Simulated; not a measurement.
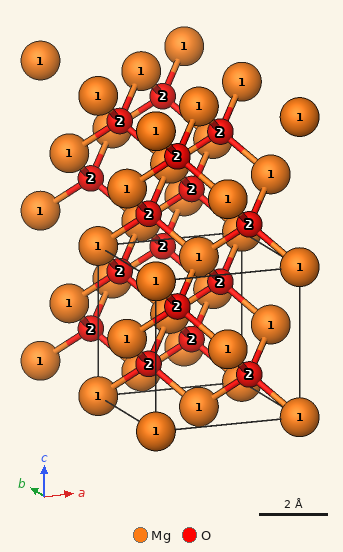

Reference structure: solid MgO (built on the zincblende type) at its r2SCAN-relaxed geometry. The picture is a ball-and-stick view of the conventional cell (4 times the calculation's cell), repeated 1 × 2 × 2 with one cell outlined, seen slightly off an axis. Lengths and directions refer to the drawn axes.

Theory: DFT, PBE, plane waves, PAW. Set-up: plane-wave cutoff 420 eV; k-point mesh 10 × 10 × 10; occupations fermi dirac; smearing width 0.02 eV; no spin polarisation.

The variant: The cell is strained by +2.0 % along a and none across it (volume +2.0 %). The atoms were relaxed with r2SCAN under that strain, and this is a single point on that geometry.

**What is the effect?**

Among the bonded contacts that change: Mg–O 1.976 → 1.990 Å. The space group (tolerance 0.01 Å) goes from F-43m (No. 216) to I-4m2 (No. 119). The energy falls by 3.4 meV per atom. Pressure: 3.9 GPa before, 1.4 GPa after. The principal stresses (compression positive) are 0.8 GPa along a and 1.7 GPa across it. All forces vanish by symmetry.

The changed structure in the same view:

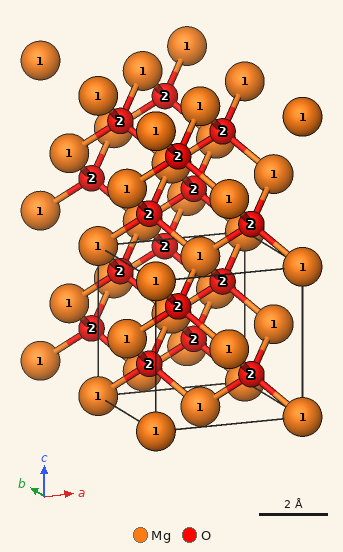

Of two timed runs behind this (PBE single point; inputs of 2 atoms), the shorter needed 1.9 s of wall time and the longer 4.6 s, on 2 threads (processor not recorded). Launch command: `dft run input.yaml --threads 2 --pin off --max-ram 2211MiB --backend cpu --events-out ev --progress --plain --runs-dir out`. The program was a development build.
